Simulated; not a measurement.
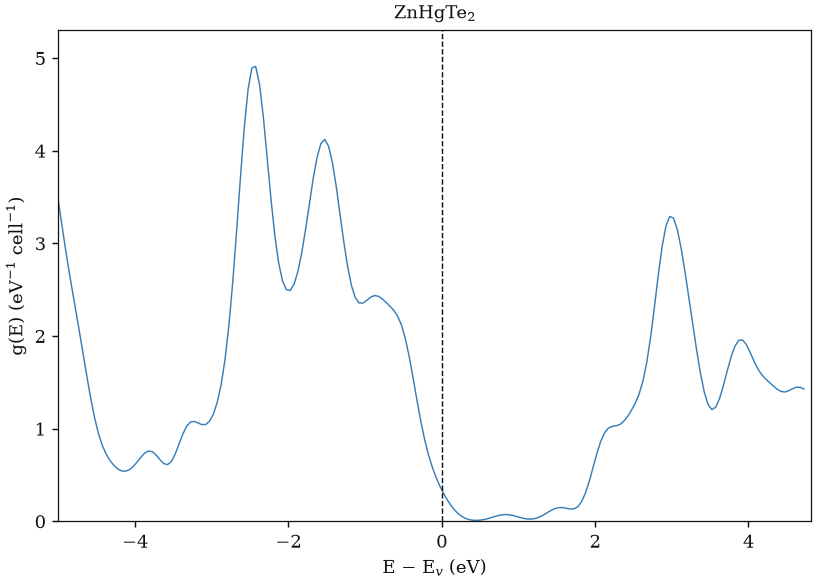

Density of states. Energies are counted from the top of the valence band. The curve is built from the levels of the k mesh with Gaussians 0.4 eV wide, which also blur the band edges.

Input of the run:

```
crystal:
  lattice:
    - [4.5239341067, 0.0, 0.0]
    - [0.0, 4.5239341067, 0.0]
    - [0.0, 0.0, 6.3731491832]
  atoms:
    - { symbol: Zn, position: [0.0, 0.0, 0.0] }
    - { symbol: Te, position: [0.0, 0.5, 0.2284454119] }
    - { symbol: Hg, position: [0.5, 0.5, 0.5] }
    - { symbol: Te, position: [0.5, 0.0, 0.7715545881] }
kpoints:
  mp_grid: { grid: [4, 4, 4] }
  band_path:
    path:
      - [0.0, 0.0, 0.0]
      - [0.0, 0.5, 0.0]
      - [0.5, 0.5, 0.0]
      - [0.0, 0.0, 0.5]
      - [0.0, 0.5, 0.5]
      - [0.5, 0.5, 0.5]
    npoints: 1
hamiltonian:
  xc: hse06
scf:
  occupations: { method: fermi_dirac, width: 0.02 }
  n_extra_bands: 5
output:
  forces: true
  stress: true
  eigenvalues: true
  write_density: true
  write_potential: true
  elf: true
  volumetric_format: npy
```

Command:
```bash
dft run input.yaml --threads 4 --pin off --max-ram 3686MiB --backend cpu --events-out ev --progress --plain --runs-dir out
```

Question: Metal or insulator, going by the density of states?

Answer: There is a gap; over the k points computed it is 0.83 eV (direct among those points).

Spin-orbit coupling is left out, which matters for Hg and Te.

The HSE06 single point behind this (4 atoms in its input) took 2.6 min of wall time on 4 threads (processor not recorded). The program was a development build.
